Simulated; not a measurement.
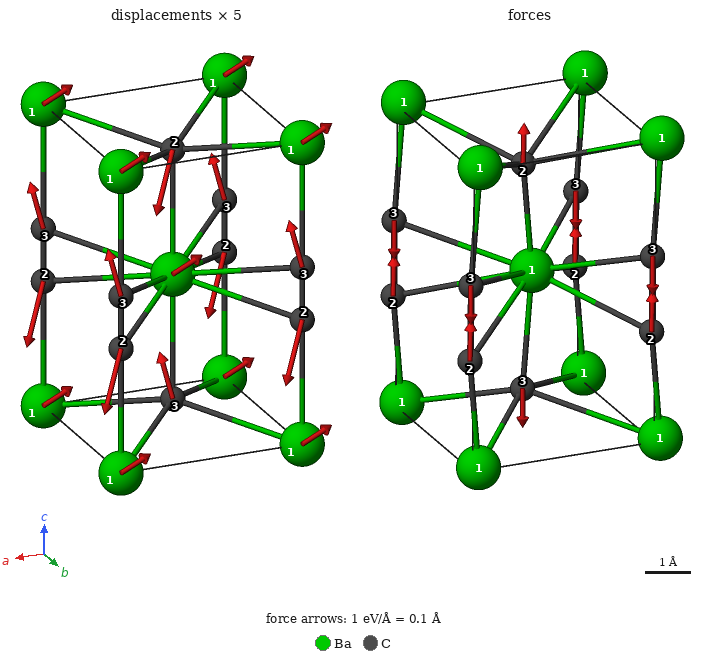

Left: crystalline BaC2 (built on the CaC2 type), with red arrows for the displacements applied to it (without the part that the change of the cell carries along). Right: the displaced structure with the computed forces. Besides, the cell is strained by +0.4 % along [3 −1 −1], −1.6 % along [0 3 −1], none along the third axis (volume −1.2 %). The picture is a ball-and-stick view of the conventional cell (2 times the calculation's cell), seen from a free direction. Lengths and directions refer to the drawn axes.

The calculation used an electronic-structure code, DFT PBE, scalar-relativistic, plane waves, PAW. Settings: plane-wave cutoff 420 eV; k-point mesh 12 × 12 × 12; occupations gaussian; smearing width 0.05 eV; no spin polarisation.

Q: Describe the distortion and the response.

A: Atoms are displaced by up to 0.31 Å (root mean square over those that move 0.25 Å) relative to the cell: Ba1 0.18 Å roughly along [−3 −1 1], C2 0.31 Å roughly along [1 1 −1]. No relaxation follows. It costs 1244 meV per atom. The pressure goes from 0.0 to −8.2 GPa. The principal stresses (compression positive) are 3.1 GPa roughly along [2 3 0], 1.1 GPa along [3 −2 0], −28.6 GPa roughly along c. The largest force is 9.5 eV/Å, on C2, roughly along +c. The forces mostly point back along the displacements (cosine −0.83). The gap on the k-mesh: 1.63 eV before, 0.12 eV after. Some distances before and after: C–C 1.263 → 1.740 Å, Ba–C 3.169 → 2.920 to 3.549 Å, Ba–C 2.987 → 2.698 to 2.819 Å. The space group (tolerance 0.01 Å) goes from I4/mmm (No. 139) to P1 (No. 1).

Wall times with 3 atoms in the input: PBE cell relaxation, 54 s; PBE single point, 61 s. They ran on 2 threads of Arm Neoverse V1. Launch command: `dft run input.yaml --threads 2 --pin off --max-ram 2662MiB --backend cpu --events-out ev --progress --plain --runs-dir out`. The times give a sense of scale, and aren't a controlled comparison. The hosts were shared with other jobs. The program was a development build.
